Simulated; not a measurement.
Geometry relaxation of NaI (part 1 of 2)

NaI (F-43m, 2 atoms in the cell), computed with DFT, r2SCAN+rVV10, plane waves, PAW, no spin polarisation.

The structure was built on a prototype by a generator. The geometry comes from this level: PBEsol.

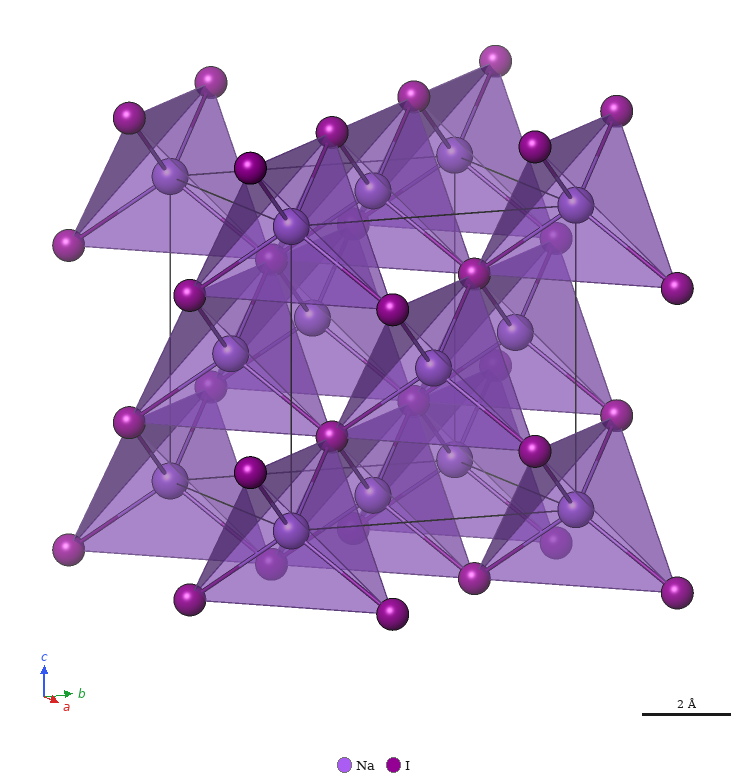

Fig. 1: The structure as given in the input (polyhedral view of the cell 4 times as large as that of the calculation, set on its symmetry axes, seen slightly off an axis; polyhedra are completed across the faces of the cell).

### The input
```yaml
crystal:
  lattice:
    - [0.0, 3.5293822109, 3.5293822109]
    - [3.5293822109, 0.0, 3.5293822109]
    - [3.5293822109, 3.5293822109, 0.0]
  atoms:
    - { symbol: Na, position: [0.0, 0.0, 0.0] }
    - { symbol: I, position: [0.25, 0.25, 0.25] }
kpoints:
  mp_grid: { grid: [6, 6, 6] }
hamiltonian:
  xc: r2scan
  dispersion: rvv10
scf:
  occupations: { method: fermi_dirac, width: 0.03 }
relax:
  f_tol: 0.01
  cell: {}
  max_steps: 120
output:
  write_density: true
  write_potential: true
  elf: true
  volumetric_format: npy
```

Launched with:
```bash
dft run input.yaml --threads 2 --pin off --max-ram 2211MiB --backend cpu --events-out ev --progress --plain --runs-dir out
```

### Log
```
Engine: dft, x86_64-unknown-linux-gnu
Pseudopotentials: kind: paw
Pseudopotential: Na, paw, valence charge 9, recommended cutoff 500 eV (meta_gga), Na.paw
Pseudopotential: I, paw, valence charge 17, recommended cutoff 500 eV (meta_gga), I.paw
Functional definition: r2SCAN+rVV10
  parameter k0 = 0.174
  parameter k1 = 0.065
  parameter a1 = 4.9479
  exchange = r2scan_x(k0 = k0, k1 = k1, a1 = a1)
  correlation = r2scan_c + rvv10(11.95, 0.0093)
Crystal: 2 atoms, lattice volume = 87.928 Å³
Basis set: ecut = 500 eV, 2229 PW (Γ), exchange–correlation on 180×180×180 points (64 copies of the dense FFT grid, shifted against one another)
Bands: 17, of which v1, the nominal top of the filled ones, is band 13 counted from 1 (12 counted from 0)
Symmetry: 24 space group operations
Space group: F-43m (ITA 216), of the structure as read, at distance tolerance 4.4e-5 Å
k-points: 16 of 216 (time reversal used)
Non-local potential: Na, projectors of the file, l = 0: 3, l = 1: 2, l = 2: 1
Non-local potential: I, projectors of the file, l = 0: 2, l = 1: 2, l = 2: 2, l = 3: 2
PAW form: soft (Blöchl's): semilocal exchange-correlation on the pseudo side does not see the compensation charge
rVV10 density: all electrons in the spheres
PAW frozen core: Na, regenerated for the run's functional (the file was generated under x = pbe(κ = 0.804, μ = 0.2195149727645171), c = pbe(β = 0.06672455060314922))
PAW frozen core: I, regenerated for the run's functional (the file was generated under x = pbe(κ = 0.804, μ = 0.2195149727645171), c = pbe(β = 0.06672455060314922))
PAW one-centre angular grid: Na, 302 points (default); XC on 339 of its mesh's 2595 points in the sphere
PAW one-centre angular grid: I, 590 points (default); XC on 160 Gauss nodes
Initial density: superposition of atomic densities (neutral atoms: chi_scale 0, normalization atom), corrected by the library's trained network
Initial wavefunctions: pseudopotential atomic-orbital guess
Functional: x = r2scan, c = r2scan + rvv10(b = 11.95, C = 0.0093); τ floored in thin density (d = 2e-4 eV/Å³)
SCF iter   1: F=—  HF=-9016.820372 eV  |F-HF|=—  |Δ(HF+E_count)|=         —  Δρ=4.61e-3  dr2=1.04e-2  dr2_τ=5.40e-4  ethr=1.77e-3  ⟨swp⟩=5.4  Hψ=1471  notcnv=0
preconditioner: auto → none  [insulator: Δε(μ)=4.332 eV  Ē_g=10.839 eV  σ=0.030 eV  W_gap=1.00  n_scr=14 (ndim 8)  ℏωp=11.2 eV  f_vac=0.295  D(μ)=0.00/eV (n_scr^D=0)  ε∞_Penn≈2.1]
SCF iter   2: F=—  HF=-9016.825460 eV  |F-HF|=—  |Δ(HF+E_count)|=   5.09e-3  Δρ=9.40e-4  dr2=4.88e-4  dr2_τ=2.03e-4  ethr=3.99e-5  ⟨swp⟩=3.0  Hψ=724  notcnv=0
SCF iter   3: F=—  HF=-9016.825991 eV  |F-HF|=—  |Δ(HF+E_count)|=   5.31e-4  Δρ=2.86e-4  dr2=4.39e-5  dr2_τ=9.86e-6  ethr=1.88e-6  ⟨swp⟩=2.0  Hψ=544  notcnv=0
SCF iter   4: F=—  HF=-9016.826088 eV  |F-HF|=—  |Δ(HF+E_count)|=   9.69e-5  Δρ=6.53e-5  dr2=6.70e-6  dr2_τ=5.90e-8  ethr=1.69e-7  ⟨swp⟩=2.0  Hψ=480  notcnv=0
SCF iter   5: F=—  HF=-9016.826086 eV  |F-HF|=—  |Δ(HF+E_count)|=   2.74e-6  Δρ=1.99e-5  dr2=4.50e-7  dr2_τ=1.37e-8  ethr=2.58e-8  ⟨swp⟩=3.0  Hψ=464  notcnv=0
SCF iter   6: F=—  HF=-9016.826085 eV  |F-HF|=—  |Δ(HF+E_count)|=   9.93e-9  Δρ=9.39e-6  dr2=1.81e-7  dr2_τ=2.22e-9  ethr=3.85e-10  ⟨swp⟩=8.9  Hψ=1785  notcnv=0
SCF iter   7: F=-9016.826085 eV  HF=-9016.826085 eV  |F-HF|=1.46e-8  |Δ(HF+E_count)|=   5.15e-8  Δρ=3.15e-6  dr2=2.08e-8  dr2_τ=1.21e-10  ethr=3.85e-10  ⟨swp⟩=8.9  Hψ=1430  notcnv=0
SCF 1 converged in 7 iterations: F = -9016.826085 eV  dr2 = 2.08e-8
  greatest PAW one-centre occupation: 1.000 electrons in one spin orbital (limit 2), on the Na atom at site 0 (counted from 0), in its partial waves of l = 0
relax step   1: F+E_penalty+E_count = -9016.82608542 eV  Δ(F+E_penalty+E_count) = +0.000e0 eV  max|allowed force component| = 2.024e-17 eV/Å  Δτ_max = 0.0000 Å  P = -0.185 GPa  Ω = 87.928 Å³  (7 SCF iters, dr2 threshold 1.00e-7 eV, accepted)
Crystal: 2 atoms, lattice volume = 87.300 Å³
rVV10 density: all electrons in the spheres
Initial density: handed on by an earlier stage of this run
Initial wavefunctions: those handed on with the density
iter 1 solved again at ethr=1.67e-7 eV; its pass at ethr=3.10e-3 eV (dr2=4.33e-5 eV) is discarded
SCF iter   1: F=—  HF=-9016.826200 eV  |F-HF|=—  |Δ(HF+E_count)|=         —  Δρ=2.05e-4  dr2=6.19e-5  dr2_τ=1.68e-4  ethr=1.67e-7  ⟨swp⟩=3.1  Hψ=1814  notcnv=0
preconditioner: auto → none  [insulator: Δε(μ)=4.337 eV  Ē_g=10.843 eV  σ=0.030 eV  W_gap=1.00  n_scr=14 (ndim 8)  ℏωp=11.2 eV  f_vac=0.294  D(μ)=0.00/eV (n_scr^D=0)  ε∞_Penn≈2.1]
SCF iter   2: F=—  HF=-9016.826702 eV  |F-HF|=—  |Δ(HF+E_count)|=   5.01e-4  Δρ=9.83e-5  dr2=1.25e-5  dr2_τ=8.06e-7  ethr=1.67e-7  ⟨swp⟩=2.0  Hψ=544  notcnv=0
SCF iter   3: F=—  HF=-9016.826700 eV  |F-HF|=—  |Δ(HF+E_count)|=   1.57e-6  Δρ=3.75e-5  dr2=1.23e-6  dr2_τ=2.25e-8  ethr=4.80e-8  ⟨swp⟩=2.0  Hψ=390  notcnv=0
SCF iter   4: F=—  HF=-9016.826700 eV  |F-HF|=—  |Δ(HF+E_count)|=   7.67e-9  Δρ=2.20e-5  dr2=6.67e-7  dr2_τ=1.56e-8  ethr=4.72e-9  ⟨swp⟩=2.0  Hψ=480  notcnv=0
SCF iter   5: F=—  HF=-9016.826700 eV  |F-HF|=—  |Δ(HF+E_count)|=   1.14e-7  Δρ=1.26e-5  dr2=1.55e-7  dr2_τ=3.92e-9  ethr=2.56e-9  ⟨swp⟩=2.0  Hψ=329  notcnv=0
SCF iter   6: F=-9016.826700 eV  HF=-9016.826700 eV  |F-HF|=1.21e-8  |Δ(HF+E_count)|=   5.08e-8  Δρ=4.20e-6  dr2=1.65e-8  dr2_τ=5.07e-10  ethr=3.29e-10  ⟨swp⟩=8.9  Hψ=1477  notcnv=0
SCF 2 converged in 6 iterations: F = -9016.826700 eV  dr2 = 1.65e-8
relax step   2: F+E_penalty+E_count = -9016.82669981 eV  Δ(F+E_penalty+E_count) = -6.144e-4 eV  max|allowed force component| = 1.214e-17 eV/Å  Δτ_max = 0.0000 Å  P = -0.099 GPa  Ω = 87.300 Å³  energy of the carried Pulay correction = +5.779e-5 eV  (6 SCF iters, dr2 threshold 8.55e-8 eV, accepted)
Crystal: 2 atoms, lattice volume = 86.595 Å³
Basis set: ecut = 500 eV, 2133 PW (Γ), exchange–correlation on 180×180×180 points (64 copies of the dense FFT grid, shifted against one another)
rVV10 density: all electrons in the spheres
iter 1 solved again at ethr=2.19e-7 eV; its pass at ethr=3.10e-3 eV (dr2=5.69e-5 eV) is discarded
SCF iter   1: F=—  HF=-9016.826342 eV  |F-HF|=—  |Δ(HF+E_count)|=         —  Δρ=2.36e-4  dr2=8.17e-5  dr2_τ=2.15e-4  ethr=2.19e-7  ⟨swp⟩=3.1  Hψ=1827  notcnv=0
preconditioner: auto → none  [insulator: Δε(μ)=4.351 eV  Ē_g=10.868 eV  σ=0.030 eV  W_gap=1.00  n_scr=14 (ndim 8)  ℏωp=11.3 eV  f_vac=0.291  D(μ)=0.00/eV (n_scr^D=0)  ε∞_Penn≈2.1]
SCF iter   2: F=—  HF=-9016.826981 eV  |F-HF|=—  |Δ(HF+E_count)|=   6.39e-4  Δρ=1.12e-4  dr2=1.61e-5  dr2_τ=1.04e-6  ethr=2.19e-7  ⟨swp⟩=2.0  Hψ=544  notcnv=0
SCF iter   3: F=—  HF=-9016.826979 eV  |F-HF|=—  |Δ(HF+E_count)|=   1.82e-6  Δρ=4.20e-5  dr2=1.44e-6  dr2_τ=2.61e-8  ethr=6.18e-8  ⟨swp⟩=2.0  Hψ=390  notcnv=0
SCF iter   4: F=—  HF=-9016.826979 eV  |F-HF|=—  |Δ(HF+E_count)|=  8.49e-10  Δρ=2.54e-5  dr2=8.04e-7  dr2_τ=2.17e-8  ethr=5.55e-9  ⟨swp⟩=2.0  Hψ=480  notcnv=0
SCF iter   5: F=—  HF=-9016.826979 eV  |F-HF|=—  |Δ(HF+E_count)|=   1.05e-7  Δρ=1.44e-5  dr2=1.87e-7  dr2_τ=5.26e-9  ethr=3.09e-9  ⟨swp⟩=2.0  Hψ=328  notcnv=0
SCF iter   6: F=-9016.826979 eV  HF=-9016.826979 eV  |F-HF|=1.60e-8  |Δ(HF+E_count)|=   6.09e-8  Δρ=4.96e-6  dr2=2.20e-8  dr2_τ=7.00e-10  ethr=9.35e-11  ⟨swp⟩=6.6  Hψ=1705  notcnv=0
SCF 3 converged in 6 iterations: F = -9016.826979 eV  dr2 = 2.20e-8
relax step   3: F+E_penalty+E_count = -9016.82697856 eV  Δ(F+E_penalty+E_count) = -2.788e-4 eV  max|allowed force component| = 1.442e-17 eV/Å  Δτ_max = 0.0000 Å  P = +0.003 GPa  Ω = 86.595 Å³  energy of the carried Pulay correction = +1.233e-4 eV  (6 SCF iters, dr2 threshold 2.43e-8 eV, accepted)
rVV10 density: all electrons in the spheres
Initial wavefunctions: pseudopotential atomic-orbital guess (no wavefunctions were taken with the density)
iter 1 solved again at ethr=3.14e-7 eV; its pass at ethr=3.10e-3 eV (dr2=8.16e-5 eV) is discarded
SCF iter   1: F=—  HF=-9016.826831 eV  |F-HF|=—  |Δ(HF+E_count)|=         —  Δρ=3.37e-5  dr2=5.37e-8  dr2_τ=5.96e-8  ethr=3.14e-7  ⟨swp⟩=3.2  Hψ=2236  notcnv=0
eigensolver tolerance schedule: the retry pair's looser diagonalisation over-reported the residual by 1520.30 of it (diagonalisation noise at 0.18 of the residual, at the tolerance the schedule requests for it); recorded, not acted on — ethr = c·dr2/N_el stays at c = 1.0e-1
preconditioner: auto → none  [insulator: Δε(μ)=4.350 eV  Ē_g=10.862 eV  σ=0.030 eV  W_gap=1.00  n_scr=14 (ndim 8)  ℏωp=11.3 eV  f_vac=0.292  D(μ)=0.00/eV (n_scr^D=0)  ε∞_Penn≈2.1]
SCF iter   2: F=—  HF=-9016.826862 eV  |F-HF|=—  |Δ(HF+E_count)|=   3.10e-5  Δρ=1.66e-5  dr2=6.95e-9  dr2_τ=1.34e-7  ethr=2.06e-10  ⟨swp⟩=2.8  Hψ=516  notcnv=0
SCF iter   3: F=—  HF=-9016.826863 eV  |F-HF|=—  |Δ(HF+E_count)|=   1.12e-6  Δρ=4.68e-6  dr2=6.26e-10  dr2_τ=1.07e-8  ethr=2.67e-11  ⟨swp⟩=2.7  Hψ=439  notcnv=0
SCF iter   4: F=—  HF=-9016.826864 eV  |F-HF|=—  |Δ(HF+E_count)|=   9.81e-8  Δρ=3.27e-7  dr2=1.15e-11  dr2_τ=4.29e-11  ethr=1.00e-12  ⟨swp⟩=6.6  Hψ=1642  notcnv=0
SCF iter   5: F=-9016.826864 eV  HF=-9016.826864 eV  |F-HF|=0.00e0  |Δ(HF+E_count)|=  4.18e-10  Δρ=3.67e-8  dr2=2.22e-13  dr2_τ=2.05e-13  ethr=1.00e-12  ⟨swp⟩=6.0  Hψ=1112  notcnv=0
SCF 4 converged in 5 iterations: F = -9016.826864 eV  dr2 = 2.22e-13
relax step   4: F+E_penalty+E_count = -9016.82686356 eV  Δ(F+E_penalty+E_count) = +1.150e-4 eV  max|allowed force component| = 1.475e-17 eV/Å  Δτ_max = 0.0000 Å  P = +0.001 GPa  Ω = 86.595 Å³  stress off target by 1.40e-3 GPa  SCF on the basis re-selected at this cell (its energy is not comparable with the rows above)  (5 SCF iters)
```

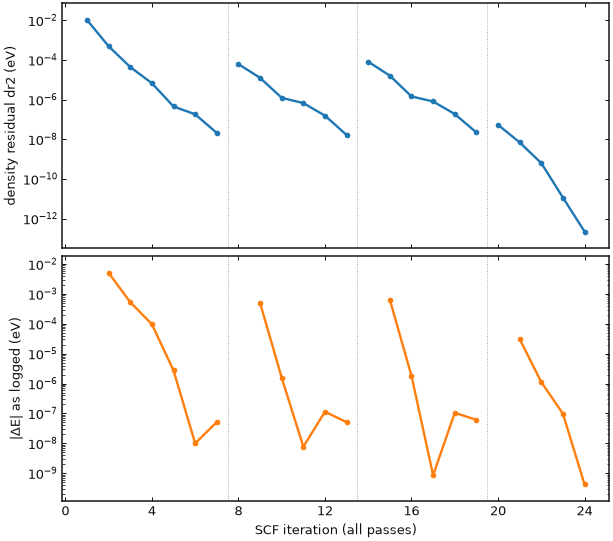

Fig. 2: Convergence of the self-consistent field: density residual dr2 and size of the energy change against the SCF iteration. The dotted lines part the SCF passes of the relaxation: geometry steps, rejected trials and re-solves on a re-selected basis. The passes take 7, 6, 6 and 5 iterations.

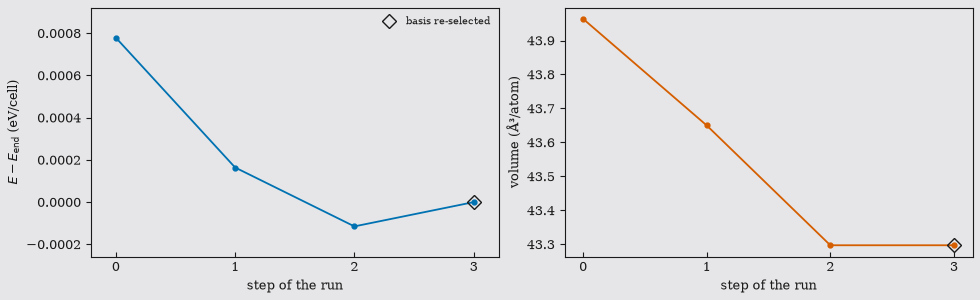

Fig. 3: Progress of the relaxation, step by step (the first geometry is step 0 here and step 1 in the log).

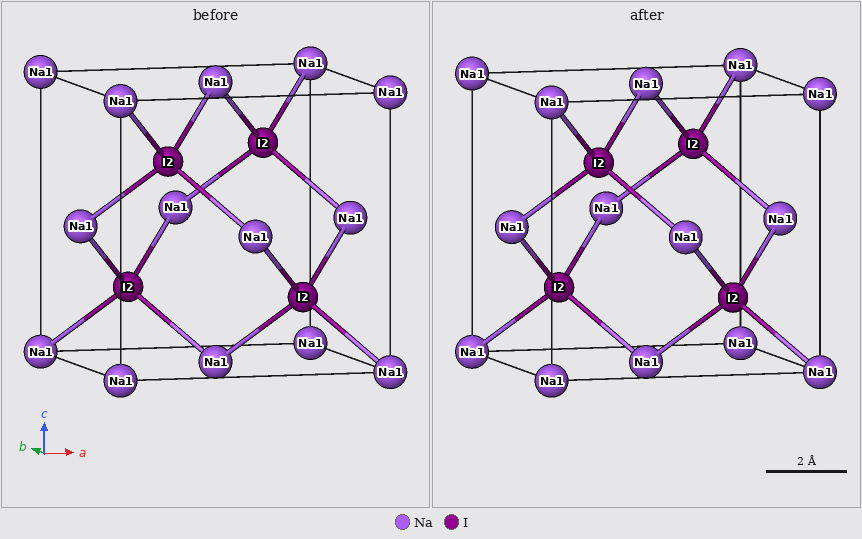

Fig. 4: Before (left) and after (right) the relaxation, at one scale (ball-and-stick view of the cell 4 times as large as that of the calculation, set on its symmetry axes, seen slightly off an axis). After 2 geometry steps the energy has fallen by 0.9 meV per cell of the calculation. All forces vanish by symmetry, so only the cell relaxes. Pressure: −0.18 GPa at the start and 0.00 GPa at the end. The atoms keep their places relative to the cell (all moves are under 0.005 Å). Cell: a = b = c 7.059 → 7.023 Å (−0.5 %). Volume −1.5 %. Among the contacts that change: Na1–I2 3.057 → 3.041 Å. The space group stays F-43m (No. 216). A last SCF at the same geometry on a re-selected plane-wave basis shifts the energy by +0.1 meV per cell of the calculation. (Atoms are counted from 1 in the order of the input.)

Timing: the r2SCAN+rVV10 relaxation behind this (2 atoms in its input) needed 33 s of wall time on 2 threads of Intel Xeon 6975P-C (Granite Rapids), with a peak memory of 0.82 GiB. The host was shared, and the program was a development build.
